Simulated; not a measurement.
LiClO2. Coordinates: a model structure set up as the input of an electronic-structure calculation (not necessarily at equilibrium).

```
Li Cl O
1.0
     3.15683    0.00000    0.00000
    -1.49981    2.84022    0.00000
    -0.13258   -1.36029    5.40274
Li Cl O
1 1 2
Cartesian
  0.0488 2.1366 2.7371
  3.0007 -1.3390 5.3923
  -0.1097 0.4156 4.1887
  1.5486 1.1065 1.1938
```

Bonds are taken as Cl–O below 2.6 Å; Li is left out of the net, as the electropositive filling of the structure; no other contact counts. Simplification: prune 0- and 1-connected atoms, fold 2-connected ones into links.

What net does this leave?

The result is a binodal (3,6)-connected, two-periodic (layers) net: O is a 3-connected node; Cl is a 6-connected node, in the ratio 2:1. It is the kgd net, known from the layers of CdI2 (1T type). The layers lie parallel to (001).

```json
{"node": "O", "links": "3", "point symbol": "4^3", "coordination sequence": "3 12 9 24 15 36 21 48"}
{"node": "Cl", "links": "6", "point symbol": "4^6.6^6.8^3", "coordination sequence": "6 6 18 12 30 18 42 24"}
```

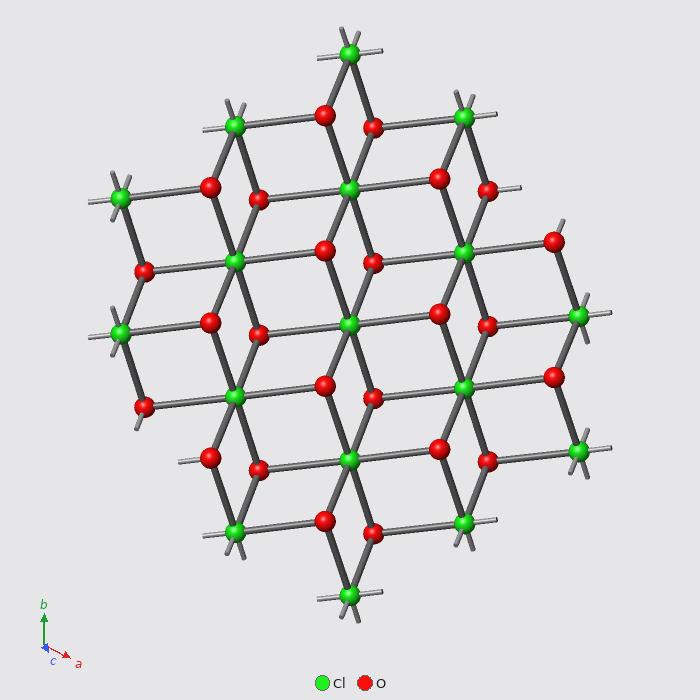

Nodes are coloured by element. One layer is drawn. Short stubs are edges that leave the cut-out.
